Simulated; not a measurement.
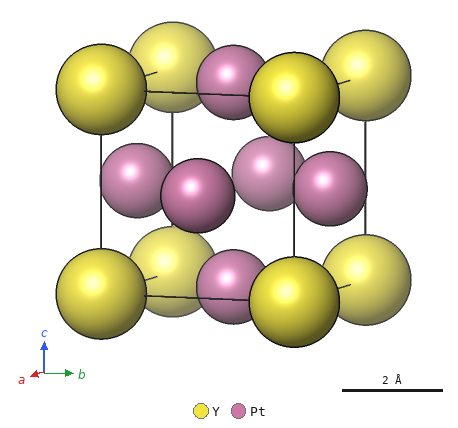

The image is a spheres-only drawing of a crystal, viewed slightly off an axis. Thin lines show the conventional unit cell, with boundary atoms drawn in all their periodic places.

YPt$_{3}$, Cu₃Au (L1₂) type, space group Pm-3m (No. 221), a = 4.124 Å, b = 4.124 Å, c = 4.124 Å, α = 90.00°, β = 90.00°, γ = 90.00°. Provenance: a structure type known for this compound. Earlier steps of the study may have refined or changed the cell and positions. An electronic-structure calculation with the program was run on it.

This one geometry was computed with an electronic-structure code (DFT, plane waves, PAW) at five levels of theory: r2SCAN, LDA, PBE with spin-orbit coupling, PBE and PBEsol.

Q: Which level gives the highest pressure at this volume, and what does that say about its equilibrium volume?

A: Highest: PBE with spin-orbit coupling (-0.3 GPa) and PBE (0.0 GPa), which points to the largest equilibrium volume. Lowest, with the smallest volume: LDA (-11.8 GPa). Levels within 0.5 GPa of each other can't be told apart.

Q: How does the band gap change with the level of theory?

A: All levels give a metal.

Q: Collect the results in a table.

A:
| level | cutoff (eV) | k-mesh of the run's cell | gap (eV) | pressure (GPa) |
| --- | --- | --- | --- | --- |
| r2SCAN | 500 | 8×8×8 | metal | -3.4 |
| LDA | 420 | 8×8×8 | metal | -11.8 |
| PBE with spin-orbit coupling | 420 | 8×8×8 | metal | -0.3 |
| PBE | 420 | 8×8×8 | metal | 0.0 |
| PBEsol | 420 | 8×8×8 | metal | -7.7 |

Gaps are taken on the k-mesh, the band path or extra points of each run.

Wall-clock times with 4 atoms in the input: LDA single point, 3 s; PBE single point, 3.1 s; PBEsol single point, 3.6 s; r2SCAN single point, 9.3 s; PBE single point with spin-orbit coupling, 35 s. They ran on 2 threads of Intel Xeon at 2.7 GHz. The times give a sense of scale, and aren't a controlled comparison. The hosts were shared, so the times are rough. The program was a development build.
